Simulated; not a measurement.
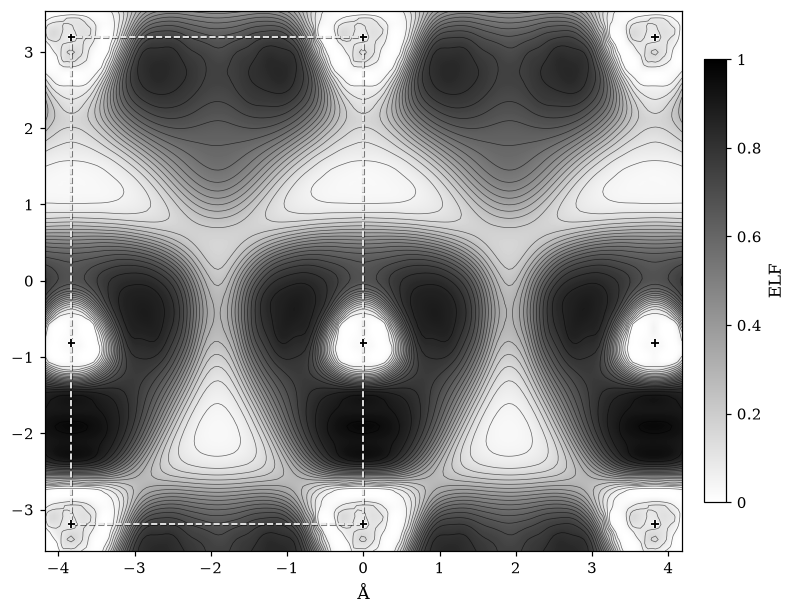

The ELF on a plane through atoms (crosses mark nuclei in the plane).

The calculation used DFT, r2SCAN, plane waves, PAW.

Candidates:
A. AlP, a = 3.83 Å, b = 3.83 Å, c = 6.38 Å, α = 90.00°, β = 90.00°, γ = 120.00°. Space group P6₃mc; started from the wurtzite prototype, which need not be the ambient phase; changed on purpose from its base cell (epitaxial xy strain -1.0%).
B. AlAs, a = 4.05 Å, b = 4.05 Å, c = 6.56 Å, α = 90.00°, β = 90.00°, γ = 120.00°. Space group P6₃mc; started from the wurtzite prototype, which need not be the ambient phase; changed on purpose from its base cell (epitaxial xy strain +1.0%).

Q: Which candidate gave the map?

A: Candidate A: AlP on the (010) plane of the conventional cell, which holds Al and P. Al–P (2.38 Å): the ELF peaks at about 0.95 between the atoms, as expected for localised, covalent bonding.

Time and hardware: of two timed runs behind this (r2SCAN single point; inputs of 4 atoms), the shorter took 6.7 s of wall time and the longer 9.6 s, on 2 threads of AMD EPYC 7R13 (Zen 3). The hosts were shared, so the times are rough. The program was a development build.
